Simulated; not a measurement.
# What a change does: geometry relaxation on Ru

System: Ru (Fm-3m, 1 atom in the cell).
Method of the first run: DFT with r2SCAN, PAW plane waves, no spin polarisation.

The structure is a generated one, with these elements put on the sites of a known structure type; it need not be a known phase. Text and figures count atoms from 1; the logs count them from 0 in places.

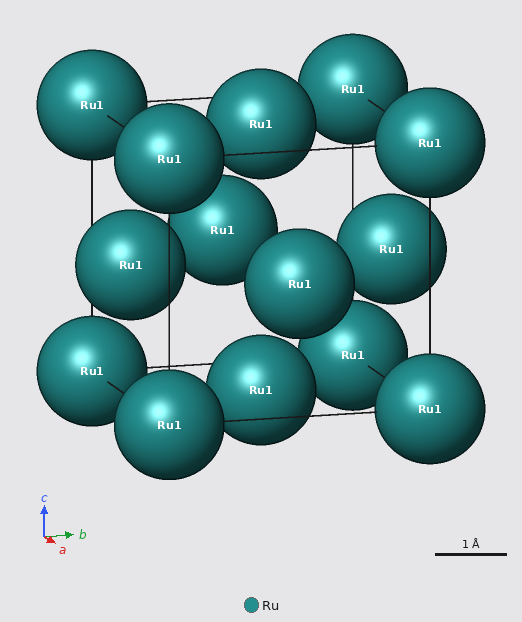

Fig. 1: The starting structure (spheres-only view of the cell 4 times as large as that of the calculation, set on its symmetry axes, seen slightly off an axis; atoms are numbered from 1 in the order of the input).

Input file, the first run:
```yaml
crystal:
  lattice:
    - [0.0, 1.930853, 1.930853]
    - [1.930853, 0.0, 1.930853]
    - [1.930853, 1.930853, 0.0]
  atoms:
    - { symbol: Ru, position: [0.0, 0.0, 0.0] }
  symmetry: { tolerance: 0.0003 }
kpoints:
  mp_grid: { grid: [8, 8, 8], shift: [0, 0, 0] }
magnetization:
  spin_polarized: false
scf:
  occupations: { method: fermi_dirac, width: 0.0412 }
hamiltonian:
  pseudopotentials: { kind: paw }
  xc: r2scan
basis:
  ecutwfc: 500
output:
  forces: true
  stress: true
  eigenvalues: true
relax:
  max_steps: 40
  cell: {}
```

Command:
```bash
dft run input.yaml --threads 1 --pin off --max-ram 2560MiB --backend cpu --events-out ev --progress --plain --runs-dir out
```

Hardware: 1 thread of an x86-64 CPU, shared host.

Output, shortened to warnings, some set-up lines, iterations and results (the first run):
```
Basis set: ecut = 500 eV, 339 PW (Γ), exchange–correlation on 80×80×80 points (64 copies of the dense FFT grid, shifted against one another)
Symmetry: 48 space group operations
k-points: 29 of 512
Initial density: superposition of atomic densities (neutral atoms: chi_scale 0, normalization atom), corrected by the library's trained network
[...]
SCF iter   1: F=—  HF=-5890.561539 eV  |F-HF|=—  |Δ(HF+E_count)|=         —  Δρ=1.05e-2  dr2=3.86e-3  dr2_τ=6.46e-3  ethr=1.77e-3  ⟨swp⟩=5.6  Hψ=2056  notcnv=0
SCF iter   2: F=—  HF=-5890.570168 eV  |F-HF|=—  |Δ(HF+E_count)|=   8.63e-3  Δρ=5.14e-3  dr2=9.95e-4  dr2_τ=9.14e-5  ethr=2.41e-5  ⟨swp⟩=2.0  Hψ=924  notcnv=0  defer=4
SCF iter   3: F=—  HF=-5890.570659 eV  |F-HF|=—  |Δ(HF+E_count)|=   4.91e-4  Δρ=8.64e-4  dr2=7.85e-5  dr2_τ=2.03e-5  ethr=6.22e-6  ⟨swp⟩=2.5  Hψ=504  notcnv=0  defer=4
SCF iter   4: F=—  HF=-5890.570654 eV  |F-HF|=—  |Δ(HF+E_count)|=   4.26e-6  Δρ=1.92e-4  dr2=3.01e-6  dr2_τ=7.19e-7  ethr=4.91e-7  ⟨swp⟩=2.1  Hψ=526  notcnv=0  defer=4
SCF iter   5: F=—  HF=-5890.570657 eV  |F-HF|=—  |Δ(HF+E_count)|=   2.17e-6  Δρ=1.14e-4  dr2=8.61e-7  dr2_τ=1.06e-7  ethr=1.88e-8  ⟨swp⟩=2.6  Hψ=499  notcnv=0  defer=4
[... 35 lines ...]
SCF iter   4: F=—  HF=-5890.623821 eV  |F-HF|=—  |Δ(HF+E_count)|=   3.83e-9  Δρ=3.70e-6  dr2=6.36e-10  dr2_τ=2.60e-10  ethr=9.22e-11  ⟨swp⟩=2.4  Hψ=556  notcnv=0
SCF iter   5: F=—  HF=-5890.623821 eV  |F-HF|=—  |Δ(HF+E_count)|=  8.13e-10  Δρ=6.01e-7  dr2=3.02e-11  dr2_τ=1.60e-11  ethr=3.97e-12  ⟨swp⟩=2.0  Hψ=581  notcnv=0
SCF iter   6: F=-5890.623821 eV  HF=-5890.623821 eV  |F-HF|=9.09e-13  |Δ(HF+E_count)|=  9.09e-12  Δρ=2.06e-7  dr2=4.07e-12  dr2_τ=6.10e-13  ethr=1.00e-12  ⟨swp⟩=5.0  Hψ=1277  …
SCF 5 converged in 6 iterations: F = -5890.623821 eV  dr2 = 4.07e-12
relax step   5: F+E_penalty+E_count = -5890.62382140 eV  Δ(F+E_penalty+E_count) = +5.001e-4 eV  max|allowed force component| = 0.000e0 eV/Å  Δτ_max = 0.0000 Å  P = -0.018 GPa …
basis re-selected at this cell: Δ(F+E_penalty+E_count) = +5.001e-4 eV, ΔP = -0.043 GPa vs the last step (what re-selecting the basis moved, of the pressure what is left beyond the Pulay correction that the steps carried, after the strain that the cell walked since its last selection, with what the …
SCF converged after 6 iterations
Free energy (F): -5890.623821 eV
Harris-Foulkes:  -5890.623821 eV  (|F-HF|=9.09e-13)
Internal energy: -5890.619563 eV  (E = F + TS)
E sigma→0 (E₀):  -5890.621692 eV
Entropy (-TS):   -0.004259 eV (-4.259 meV/atom)
Fermi energy:    23.304632 eV
--- Per-component energies (eV) ---
  E_band       = -66.572545
  E_kinetic    = 514.556960
  E_local      = -1251.807738  (includes V_loc(G=0)·N_el)
  E_nonlocal   = 343.085651
  E_hartree    = 402.183269
  E_xc         = -184.303839
  E_vxc        = -267.029698  (∫ρ·V_xc dr)
  E_paw        = -3478.989725  (= ΣΔE_a)
  E_vpaw       = -228.547803  (= ΣTr[D̂ρ^β])
  E_aug_tail   = 0.000105  (compensation charges beyond the density's cutoff)
  E_vtau       = 18.803366  (kinetic-family band-sum trace: ∫τ·v_τ [+ j·A + Jᵃ·Aᵃ] dr)
  E_ewald      = -2235.033289
  E_core_change = -0.310956  (= ΣΔE_core)
  E_smearing   = -0.004259  (= −TS)
  E_closure    = -0.000000  (closes the sum)
  Σ components = -5890.623821   (vs F -5890.623821, Δ=0.00e0)
--- Forces (eV/Å), atoms counted from 1 ---
  atom   1  Ru    -0.00000000    -0.00000000     0.00000000
  max |Σ_I F_I| component: 3.29e-32 eV/Å
--- Stress (GPa, compression-positive) ---
       -0.018207      -0.000000      -0.000000
       -0.000000      -0.018207      -0.000000
       -0.000000      -0.000000      -0.018207
  P = ⅓ Tr σ = -0.0182 GPa (-0.182 kbar)
--- Relaxed structure (4 steps of the walk, 3 accepted, 1 SCFs on fresh bases) ---
  F+E_penalty+E_count = -5890.62382140 eV   max|allowed force component| = 0.000e0 eV/Å   (the final SCF, on the basis selected at the relaxed cell)
  cell:  # Å, volume = 13.5130 Å³
    - [6.24183074888593e-34, 1.8904885577822614, 1.8904885577822614]
    - [1.8904885577822614, 3.948913316905251e-34, 1.8904885577822614]
    - [1.8904885577822614, 1.8904885577822614, -3.821529024671692e-34]
  atoms:
    - { symbol: Ru, position: [0.0, 0.0, 0.0] }
```

The input of the second run differs as follows (lines with − go, lines with + come):
```diff
+  mixing: { algorithm: anderson, beta: 0.2, ndim: 4 }
-  xc: r2scan
+  xc: pbe
```

How does the second run compare with the first run?

The total energies belong to different methods, so their difference says nothing on which is more stable or more accurate. The volume per atom goes from 13.51 to 13.79 Å³. The functional changes from r2SCAN to PBE. The SCF takes 39 iterations over all geometry steps against 35.

Output, shortened to warnings, some set-up lines, iterations and results (the second run):
```
Basis set: ecut = 500 eV, 339 PW (Γ), exchange–correlation on 40×40×40 points (8 copies of the dense FFT grid, shifted against one another)
Symmetry: 48 space group operations
k-points: 29 of 512
Initial density: superposition of atomic densities (neutral atoms: chi_scale 0, normalization atom), corrected by the library's trained network
[...]
SCF iter   1: F=—  HF=-5878.593913 eV  |F-HF|=—  |Δ(HF+E_count)|=         —  Δρ=8.31e-3  dr2=2.48e-3  ethr=1.77e-3  ⟨swp⟩=5.3  Hψ=2000  notcnv=0
SCF iter   2: F=—  HF=-5878.593376 eV  |F-HF|=—  |Δ(HF+E_count)|=   5.37e-4  Δρ=6.54e-3  dr2=1.23e-3  ethr=1.55e-5  ⟨swp⟩=2.1  Hψ=708  notcnv=0  κ⁻¹=1.0e0(r=1)
SCF iter   3: F=—  HF=-5878.593487 eV  |F-HF|=—  |Δ(HF+E_count)|=   1.12e-4  Δρ=3.30e-3  dr2=2.81e-4  ethr=7.71e-6  ⟨swp⟩=1.0  Hψ=344  notcnv=0  κ⁻¹=1.1e-2(r=2)
SCF iter   4: F=—  HF=-5878.593570 eV  |F-HF|=—  |Δ(HF+E_count)|=   8.27e-5  Δρ=3.88e-4  dr2=1.48e-5  ethr=1.76e-6  ⟨swp⟩=1.2  Hψ=364  notcnv=0  κ⁻¹=1.9e-5(r=3)
SCF iter   5: F=—  HF=-5878.593568 eV  |F-HF|=—  |Δ(HF+E_count)|=   1.74e-6  Δρ=1.32e-4  dr2=1.23e-6  ethr=9.24e-8  ⟨swp⟩=2.0  Hψ=517  notcnv=0  κ⁻¹=8.8e-6(r=3)
[... 41 lines ...]
SCF iter   5: F=—  HF=-5878.617026 eV  |F-HF|=—  |Δ(HF+E_count)|=  7.46e-11  Δρ=2.05e-6  dr2=1.69e-10  ethr=2.70e-12  ⟨swp⟩=2.2  Hψ=561  notcnv=0  κ⁻¹=5.0e-5(r=3)
SCF iter   6: F=—  HF=-5878.617026 eV  |F-HF|=—  |Δ(HF+E_count)|=  3.64e-12  Δρ=4.22e-7  dr2=1.04e-11  ethr=1.05e-12  ⟨swp⟩=1.0  Hψ=348  notcnv=0  κ⁻¹=3.8e-3(r=3)
SCF iter   7: F=-5878.617026 eV  HF=-5878.617026 eV  |F-HF|=9.09e-13  |Δ(HF+E_count)|=  9.09e-13  Δρ=6.22e-8  dr2=1.23e-13  ethr=1.00e-12  ⟨swp⟩=5.0  Hψ=1242  notcnv=0
SCF 6 converged in 7 iterations: F = -5878.617026 eV  dr2 = 1.23e-13
relax step   6: F+E_penalty+E_count = -5878.61702596 eV  Δ(F+E_penalty+E_count) = +1.857e-4 eV  max|allowed force component| = 0.000e0 eV/Å  Δτ_max = 0.0000 Å  P = -0.017 GPa …
basis re-selected at this cell: Δ(F+E_penalty+E_count) = +1.857e-4 eV, ΔP = -0.015 GPa vs the last step (what re-selecting the basis moved, of the pressure what is left beyond the Pulay correction that the steps carried, after the strain that the cell walked since its last selection, with what the …
SCF converged after 7 iterations
Stability not checked: this state was not tested for a lower state beside it, because the mixer in use, unlike msr1, does not test its closes by its own steps (another_mixer; see scf.mixing.algorithm and scf.lower_state_search)
Free energy (F): -5878.617026 eV
Harris-Foulkes:  -5878.617026 eV  (|F-HF|=9.09e-13)
Internal energy: -5878.612478 eV  (E = F + TS)
E sigma→0 (E₀):  -5878.614752 eV
Entropy (-TS):   -0.004548 eV (-4.548 meV/atom)
Fermi energy:    22.879188 eV
--- Per-component energies (eV) ---
  E_band       = -59.016758
  E_kinetic    = 514.081375
  E_local      = -1274.022657  (includes V_loc(G=0)·N_el)
  E_nonlocal   = 343.099955
  E_hartree    = 409.338977
  E_xc         = -190.491853
  E_vxc        = -239.150474  (∫ρ·V_xc dr)
  E_paw        = -3460.748457  (= ΣΔE_a)
  E_vpaw       = -221.703024  (= ΣTr[D̂ρ^β])
  E_aug_tail   = 0.000109  (compensation charges beyond the density's cutoff)
  E_ewald      = -2219.869928
  E_smearing   = -0.004548  (= −TS)
  E_closure    = -0.000000  (closes the sum)
  Σ components = -5878.617026   (vs F -5878.617026, Δ=0.00e0)
--- Forces (eV/Å), atoms counted from 1 ---
  atom   1  Ru    -0.00000000     0.00000000     0.00000000
  max |Σ_I F_I| component: 5.75e-32 eV/Å
--- Stress (GPa, compression-positive) ---
       -0.017312      -0.000000      -0.000000
       -0.000000      -0.017312      -0.000000
       -0.000000      -0.000000      -0.017312
  P = ⅓ Tr σ = -0.0173 GPa (-0.173 kbar)
--- Relaxed structure (5 steps of the walk, 4 accepted, 1 SCFs on fresh bases) ---
  F+E_penalty+E_count = -5878.61702596 eV   max|allowed force component| = 0.000e0 eV/Å   (the final SCF, on the basis selected at the relaxed cell)
  cell:  # Å, volume = 13.7918 Å³
    - [-4.10814370152207e-34, 1.903401999226457, 1.903401999226457]
    - [1.903401999226457, -2.993531069326158e-34, 1.903401999226457]
    - [1.903401999226457, 1.903401999226457, -1.5190577873069976e-33]
  atoms:
    - { symbol: Ru, position: [0.0, 0.0, 0.0] }
```

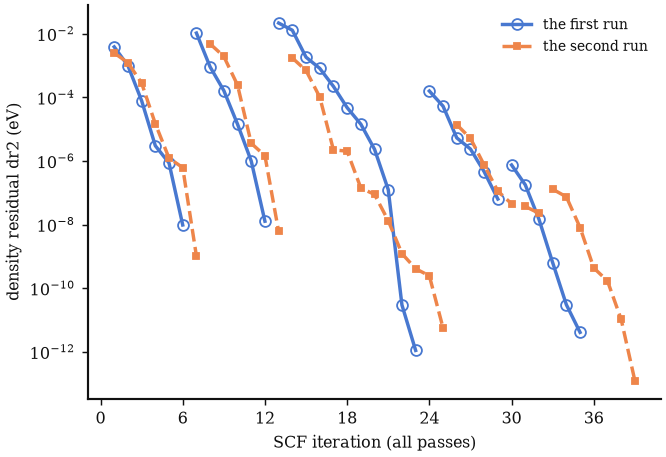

Fig. 2: Convergence of the two runs: density residual dr2 against the SCF iteration. A break in a curve parts two SCF passes. The first run takes 35 iterations in all, and the second run takes 39.

The two runs side by side:

```tsv
quantity	the first run	the second run
outcome	converged	converged
free energy per atom (eV)	−5890.6238	−5878.6170
energy per atom, smearing taken to zero (eV)	−5890.6217	−5878.6148
pressure (GPa)	−0.02	−0.02
volume per atom (Å³)	13.51	13.79
largest force (eV/Å)	0.000	0.000
SCF iterations	35	39
irreducible k-points	29	29
wall time (shared host)	6.6 s	4.3 s
```
